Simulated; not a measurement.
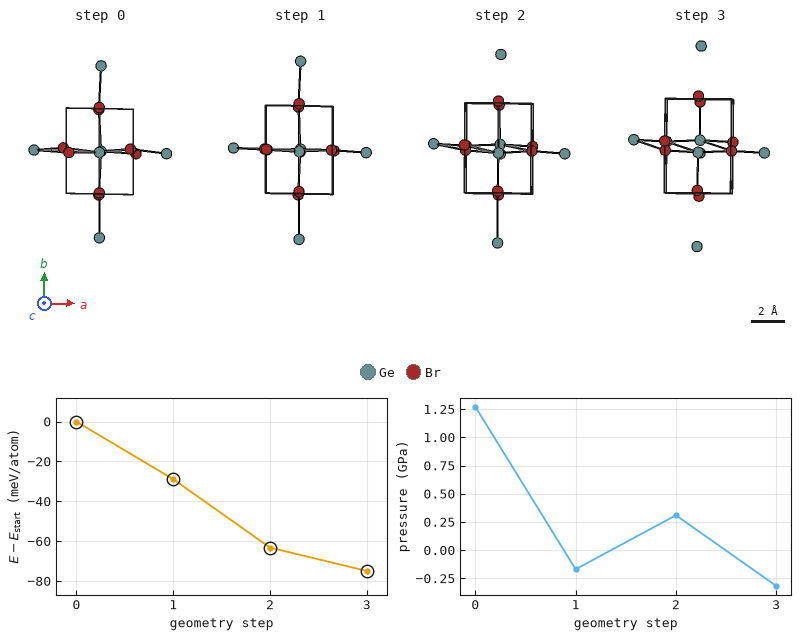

Frames of a relaxation of crystalline GeBr₂ (a generated structure, set up in P1) (coarse preliminary run), marked on the history of the run. Style: ball-and-stick. Shown: the cell of the calculation, along the c axis.

Theory: DFT PBE, scalar-relativistic, plane waves, PAW. Settings: plane-wave cutoff 420 eV; k-point mesh 6 × 4 × 4; occupations gaussian; smearing width 0.2 eV; no spin polarisation; cell and atoms relaxed; force threshold 0.025 eV/Å; at most 60 steps.

Describe the path.

Answer. The run was cut off at its time limit before it had confirmed the relaxation, so the last structure need not be the relaxed one. Over 3 geometry steps the energy falls by 74.9 meV per atom. The largest force component goes from 0.41 to 0.3 eV/Å. The pressure goes from 1.27 to −0.32 GPa. The largest move relative to the cell is that of a Br atom, 0.50 Å along [1 −2 0]. By element the largest moves are Br 0.50 Å, Ge 0.39 Å. The volume changes by +13.1 %, with a 4.171 → 4.119 Å (−1.3 %), b 5.306 → 5.854 Å (+10.3 %), c 8.302 → 8.616 Å (+3.8 %), α 90.5° → 89.9°, β 88.8° → 90.4°, γ 91.1° → 89.8°. Some distances before and after: Br–Ge 2.725 → 3.493 Å, Br–Ge 2.791 → 3.511 Å, Br–Ge 2.984 → 3.265 Å, Br–Ge 3.020 → 3.249 Å. Among the angles between lasting bonds that change: Br–Ge–Br 90.9° → 97.1°, Ge–Br–Ge 99.4° → 96.3°, Br–Ge–Br 99.4° → 96.3°. The space group stays P1 (No. 1). The run took 2.5 min on 1 thread of Intel(R) Xeon(R) Processor @ 2.70GHz (shared host), peak memory 0.55 GiB. From step 0 to 1: a Br atom moves most (0.19 Å), volume +4.0 %, energy −28.9 meV per atom. From step 1 to 2: a Ge atom moves most (0.21 Å), volume +2.4 %, energy −34.3 meV per atom. From step 2 to 3: Br atoms move most (0.13 Å), volume +6.3 %, energy −11.7 meV per atom.

```csv
step,"E − E(0), meV/atom","largest force component, eV/Å","pressure, GPa","volume, Å³/atom"
0,0.00,0.4082,1.27,30.610
1,-28.88,0.5619,-0.17,31.822
2,-63.22,0.4825,0.31,32.578
3,-74.92,0.3023,-0.32,34.627
```
